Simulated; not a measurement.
System: MgO.

How it was computed, with an electronic-structure code: relaxed lattice of one prototype by several density functionals, zero stress, symmetry kept, spin-unpolarised plane waves.

- prototype: h-MgO (five-fold)
- atoms in cell: 4
- periodic directions: 3

Predict the volume per atom by functional. The cases: r2SCAN; LDA; PBE; PBEsol; HSE06.

The least value, 10.670 Å³, is that of LDA, and the largest, 11.374 Å³, that of PBE. In rising order: LDA (10.670), HSE06 (10.996), r2SCAN (10.999), PBEsol (11.086), PBE (11.374), in Å³. The lattice constant a, in Å, is 3.484 for r2SCAN, 3.451 for LDA, 3.521 for PBE, 3.494 for PBEsol and 3.484 for HSE06. The lattice constant c, in Å, is 4.185 for r2SCAN, 4.138 for LDA, 4.239 for PBE, 4.194 for PBEsol and 4.184 for HSE06.

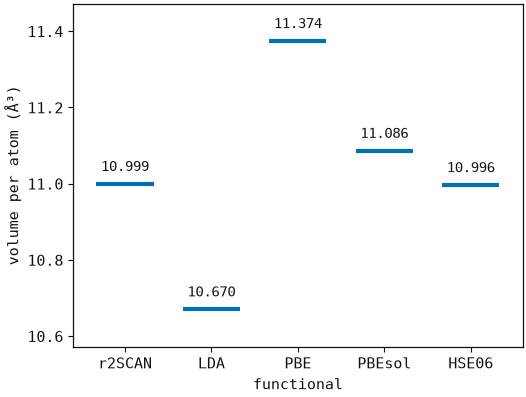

Wall times with 4 atoms in the input: LDA relaxation, 21 s; PBEsol relaxation, 27 s; r2SCAN relaxation, 47 s; PBE relaxation, 70 s; HSE06 relaxation, 99 s. They ran on 2 threads (processor not recorded). Each time covers all that its run computed. The program was a development build.
